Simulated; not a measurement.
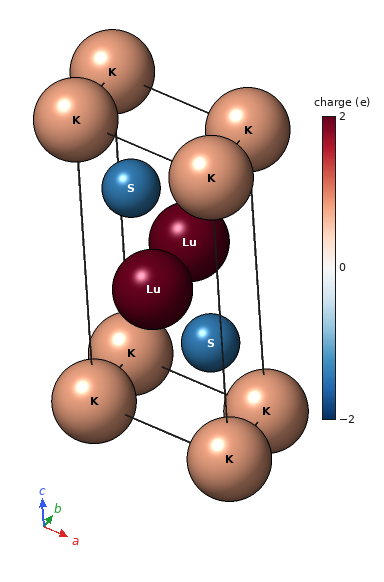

An orthographic spheres-only view of the structure, slightly off an axis. The lines enclose the simulation cell; boundary atoms appear with their images. The atoms of this KLuS2 cell are coloured by their Bader charge.

The calculation used DFT, PAW plane waves, PBE, with plane-wave cutoff 420 eV, 8×8×8 k-mesh, Fermi-Dirac smearing of 0.1 eV, no spin polarisation.

Question: Which way does the charge move?

Answer: Most positive: Lu; most negative: S. Charges: about K +0.8 e; Lu +2.0 e; S -1.4 e.

The geometry is that of a generated cell, made by putting these elements into a known structure type (the compound may or may not exist in this form), without relaxation. It went into a calculation with the program.

At this level of theory the cell isn't at rest (force components up to 1.4 eV/Å), so its distances can differ from those at equilibrium, the more so the softer the solid.

Time and hardware: the run behind this (4 atoms in its input) took 46 s on one thread (processor not recorded). Launch command: `dft run input.yaml --threads 1 --pin off --max-ram 2560MiB --backend cpu --events-out ev --progress --plain --runs-dir out`. The program was a development build.
